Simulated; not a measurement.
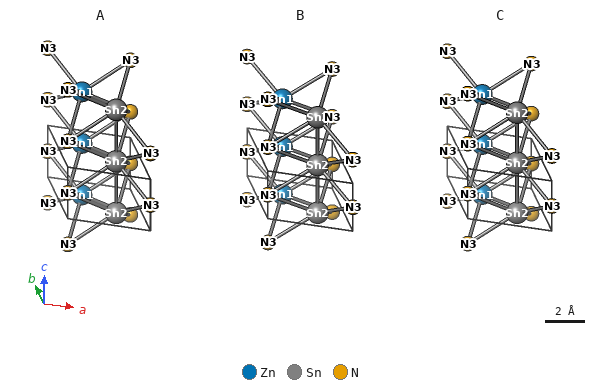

3 geometries from one relaxation of crystalline ZnSnN (a generated structure, set up in P-6m2) (coarse preliminary run), in shuffled order. The picture is a ball-and-stick view of the cell of the calculation, repeated 1 × 1 × 2 with one cell outlined, seen from a free direction.

All numbers below come from an electronic-structure code, DFT PBE, scalar-relativistic, plane waves, PAW. Set-up: plane-wave cutoff 420 eV; k-point mesh 6 × 6 × 6; occupations gaussian; smearing width 0.1 eV; no spin polarisation; cell and atoms relaxed; force threshold 0.04 eV/Å; at most 70 steps.

**Order the frames from highest to lowest energy.**

B, C, A. They are steps 0, 1, 6, at +36.7 meV per atom, +10.1 meV per atom relative to the last. No atom moves by more than 0.005 Å relative to the cell. The volume changes by +2.1 %, with a = b 4.577 → 4.449 Å (−2.8 %), c 2.836 → 3.064 Å (+8.0 %). Some distances before and after: Sn2–Sn2 2.836 → 3.064 Å, Zn1–Sn2 2.643 → 2.568 Å, Sn2–N3 2.999 → 2.991 Å, Zn1–N3 2.999 → 2.991 Å. The space group stays P-6m2 (No. 187). Over 3 accepted moves (6 points after the start) the energy falls by 36.7 meV per atom. All forces vanish by symmetry, so only the cell relaxes. The pressure goes from 0.92 to 0.12 GPa. The line search rejected the trial step at point 2 of the run, counted from 0. At 2 points the geometry stayed and the basis and grid were re-selected for the new cell (energy shift of 1.7 meV per atom at most each time).

Time and hardware: the PBE cell relaxation behind this (3 atoms in its input) took 22 s (wall time) on one thread of Arm Neoverse V2, with a peak memory of 0.35 GiB. The command was `dft run input.yaml --threads 1 --pin off --max-ram 2048MiB --backend cpu --events-out ev --progress --plain --runs-dir out`. The host was shared, and the program was a development build.
